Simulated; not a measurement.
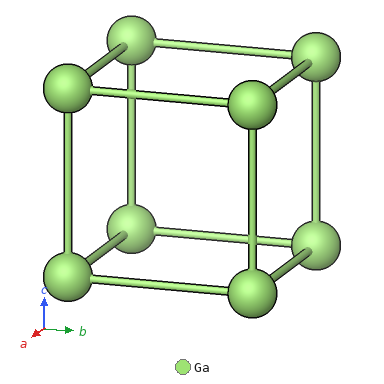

System: Ga, space group Pm-3m (No. 221). The picture shows the conventional cell.

The given structure:
```cif
data_structure
_symmetry_space_group_name_H-M 'P 1'
_symmetry_Int_Tables_number 1
_cell_length_a 2.7502
_cell_length_b 2.7502
_cell_length_c 2.7502
_cell_angle_alpha 90.000
_cell_angle_beta 90.000
_cell_angle_gamma 90.000
_cell_volume 20.80
loop_
_atom_site_label
_atom_site_type_symbol
_atom_site_fract_x
_atom_site_fract_y
_atom_site_fract_z
_atom_site_occupancy
Ga1 Ga 0.00000 0.00000 0.00000 1
```

Input of one of the runs behind the figure:
```
crystal:
  lattice:
    - [2.7130360389, 0.0, 0.0]
    - [0.0, 2.7130360389, 0.0]
    - [0.0, 0.0, 2.7130360389]
  atoms:
    - { symbol: Ga, position: [0.0, 0.0, 0.0] }
hamiltonian:
  xc: revpbe
  pseudopotentials:
    kind: paw
    paw:
      Ga: "pseudopotentials/Ga.paw"
basis:
  ecutwfc: 420
  fft_grid_basis: typed
kpoints:
  mp_grid: { grid: [13, 13, 13], shift: [0, 0, 0] }
magnetization:
  spin_polarized: false
scf:
  occupations: { method: fermi_dirac, width: 0.1 }
  lower_state_search: "off"
output:
  stress: true
```

Computed with an electronic-structure code: plane-wave DFT, scalar-relativistic PAW made under PBE with cores redone for the functional, no dispersion; the given relaxed cell is scaled uniformly, energy at zero smearing counts from the unscaled cell, pressure at the given Fermi-Dirac smearing is positive in compression. Level: revPBE, no spin polarisation.

| setting | value |
| --- | --- |
| wave cutoff | 420 eV |
| smearing width | 0.1 eV |
| k mesh | 13×13×13 |

V(given) is 20.80 Å³/atom.

Predict the energy change per atom and pressure against V/V(given). The V/V(given) takes the values 0.88, 0.92, 0.96, 1.00, 1.04, 1.08, 1.12.

A third-order Birch–Murnaghan fit gives V0 = 20.66 Å³/atom, B0 = 41.6 GPa and B′ = 5.7. The energy change per atom is 45.43 meV at V/V(given) 0.88 and 33.50 meV at 1.12; the lowest computed point is at V/V(given) 1.00 (0.00 meV), in a single well. The pressure falls from 7.06 GPa at V/V(given) 0.88 to −3.46 GPa at 1.12, and changes sign near 1.00.

```csv
V/V(given),energy change per atom (meV),pressure (GPa)
0.88,45.43,7.06
0.92,17.43,4.06
0.96,3.22,1.69
1.00,0.00,-0.19
1.04,5.49,-1.64
1.08,17.38,-2.68
1.12,33.50,-3.46
```

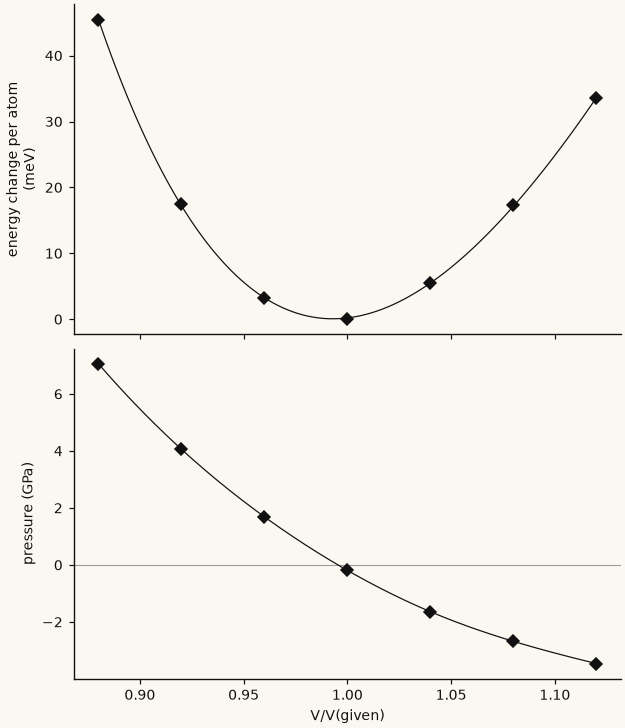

Timing: 7 timed runs behind this (revPBE equation of state) took 0.57 to 0.6 s of wall time each (median 0.59 s), on 2 threads of Arm Neoverse V2. The hosts were shared with other jobs. The program was a development build.
